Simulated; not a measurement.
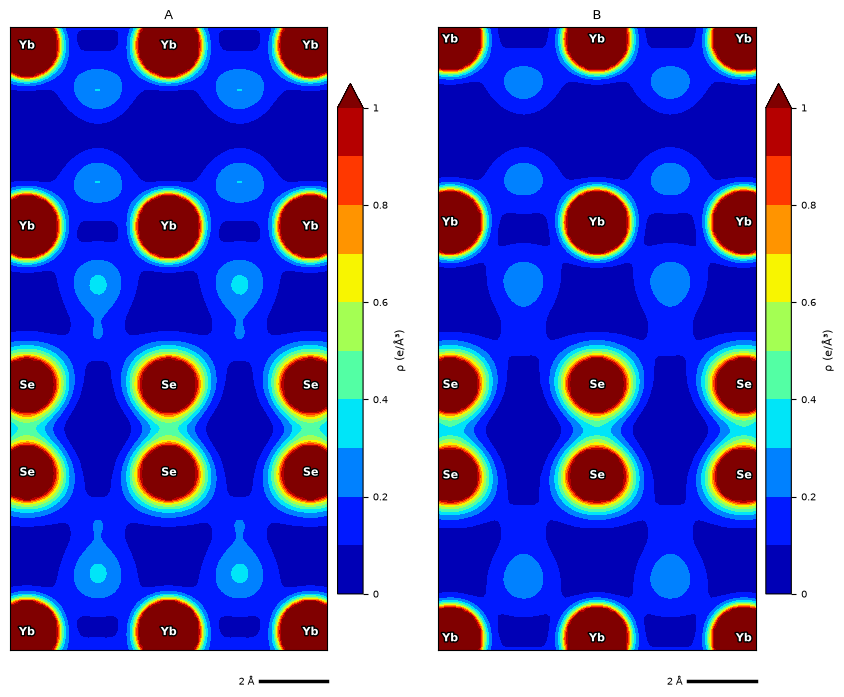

Yb2Se3. The valence pseudo-density of two cells that differ in size and shape, on the (100) plane of each (indices in the axes of the calculation cell), at one length scale and on one colour scale: B has 28.8 Å³ an atom and A 26.3.

Space group P6₃/mmc; a generated structure, not necessarily the stable one; computed without spin polarisation; no Hubbard U on the f states and no spin–orbit coupling.

Computed with DFT PBE, scalar-relativistic, plane waves, PAW.

Core electrons are frozen (PAW), and the valence fields are smoothed inside the atomic spheres.

**What does the compression do to the bonding and the properties?**

From the larger cell to the smaller, the shortest Se–Se contact goes from 2.67 to 2.57 Å, and the density at its midpoint from 0.38 to 0.44 e/Å³; the pressure goes from −1.2 to 3.1 GPa.

Time and hardware: of two timed runs behind this (PBE fixed-volume relaxation; inputs of 10 atoms), the shorter took 3.4 min of wall time and the longer 3.5 min, on one thread of Intel Xeon 6975P-C (Granite Rapids). The hosts were shared with other jobs. The program was a development build.
